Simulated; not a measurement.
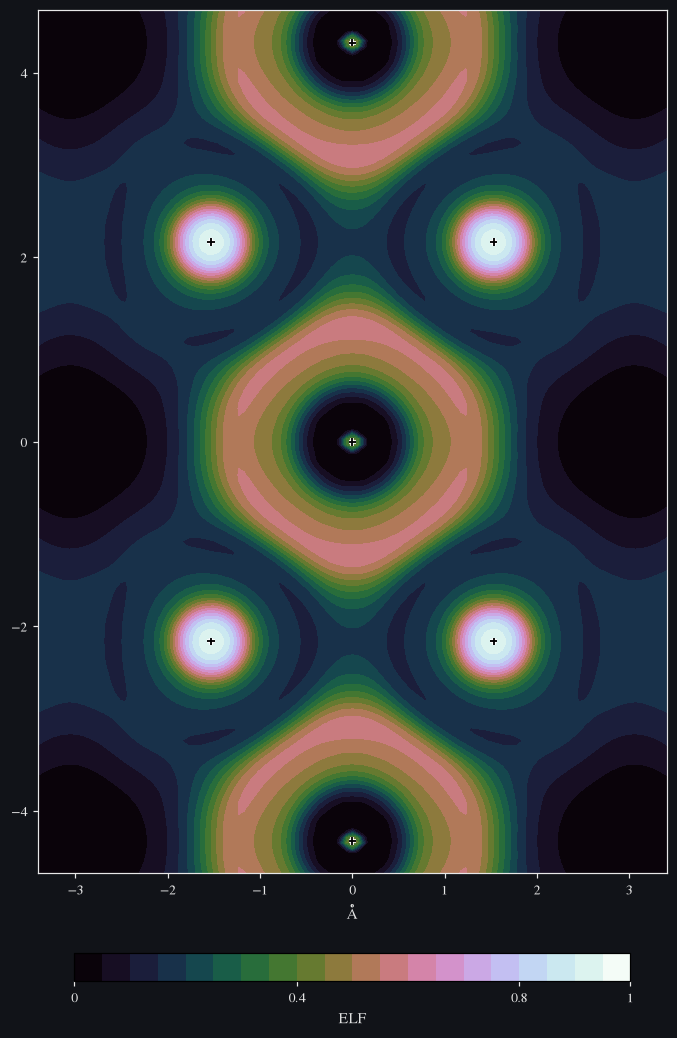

The ELF on a plane through atoms (crosses mark nuclei in the plane).

Computed with an electronic-structure code, DFT, PBE, plane waves, PAW.

Candidates:
A. Na2Se, a = 4.80 Å, b = 4.80 Å, c = 6.86 Å, α = 90.00°, β = 90.00°, γ = 90.00°. Space group I4/mmm; started from the antifluorite prototype, which need not be the ambient phase; changed on purpose from its base cell (uniaxial z strain +1.1%).
B. Cu2Te, a = 6.12 Å, b = 6.12 Å, c = 6.12 Å, α = 90.00°, β = 90.00°, γ = 90.00°. Space group Fm-3m; started from the antifluorite prototype, which need not be the ambient phase; computed without spin polarisation.
C. PtSe2, a = 3.73 Å, b = 3.73 Å, c = 5.28 Å, α = 90.00°, β = 90.00°, γ = 120.00°. Space group P-3m1; started from the 1T (CdI2) bulk prototype, which need not be the ambient phase; computed pressure about 4 GPa in this cell.

Question: Which system is this?

Answer: Candidate B: Cu2Te on the (101) plane of the conventional cell, which holds Te and Cu. Cu–Te (2.65 Å): the ELF is about 0.45 at the midpoint.

Run times: 3 timed runs behind this (PBE single point; inputs of 3 atoms) needed 3.9 to 8.6 s of wall time each, on 2 to 4 threads (processor not recorded). Launch command of the longest: `dft run input.yaml --threads 2 --pin off --max-ram 2211MiB --backend cpu --events-out ev --progress --plain --runs-dir out`. The program was a development build.
